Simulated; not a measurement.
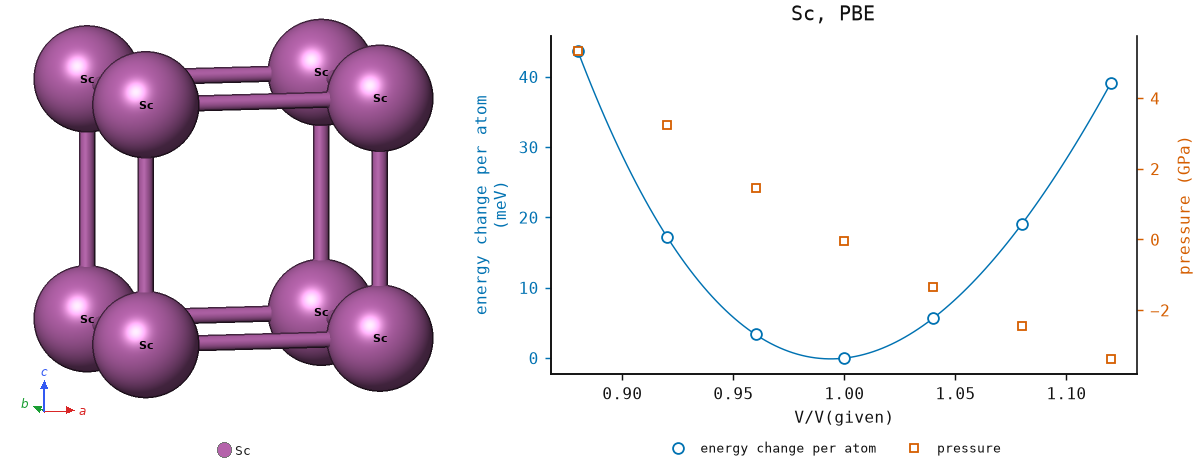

The plot gives the computed energy change per atom and pressure against V/V(given) for Sc, space group Pm-3m (No. 221). The conventional cell is drawn beside the plot.

The given structure:
```yaml
crystal:
  lattice:
    - [2.97350, 0.00000, 0.00000]
    - [0.00000, 2.97350, 0.00000]
    - [0.00000, 0.00000, 2.97350]
  atoms:
    - { symbol: Sc, position: [0.00000, 0.00000, 0.00000] }
```

Calculation: plane-wave DFT, scalar-relativistic PAW made under PBE with cores redone for the functional, no dispersion; the given relaxed cell is scaled uniformly, energy at zero smearing counts from the unscaled cell, pressure at the given Fermi-Dirac smearing is positive in compression. Level: PBE, no spin polarisation.

wave cutoff 420 eV; smearing width 0.1 eV; k mesh 12×12×12.

V(given) is 26.29 Å³/atom; the printed pressures vanish at a volume slightly off the minimum of the energy fit, as a finite basis (Pulay stress) and smearing make them.

Question: How stiff is the solid, and where is its volume at rest?

Answer: A third-order Birch–Murnaghan fit gives V0 = 26.13 Å³/atom, B0 = 35 GPa.

Question: How does the pressure vary with V/V(given)?

Answer: It falls from 5.33 GPa at V/V(given) 0.88 to −3.38 GPa at 1.12, and changes sign near 1.00.

Time and hardware: 7 timed runs behind this (PBE equation of state) needed 2 to 2.8 s of wall time each (median 2.5 s), on one thread of Intel Xeon Platinum 8259CL (Skylake/Cascade Lake). Launch command: `dft run input.yaml --threads 1 --pin off --max-ram 3584MiB --backend cpu --events-out ev --progress --plain --runs-dir out`. The hosts were shared, and the program was a development build.
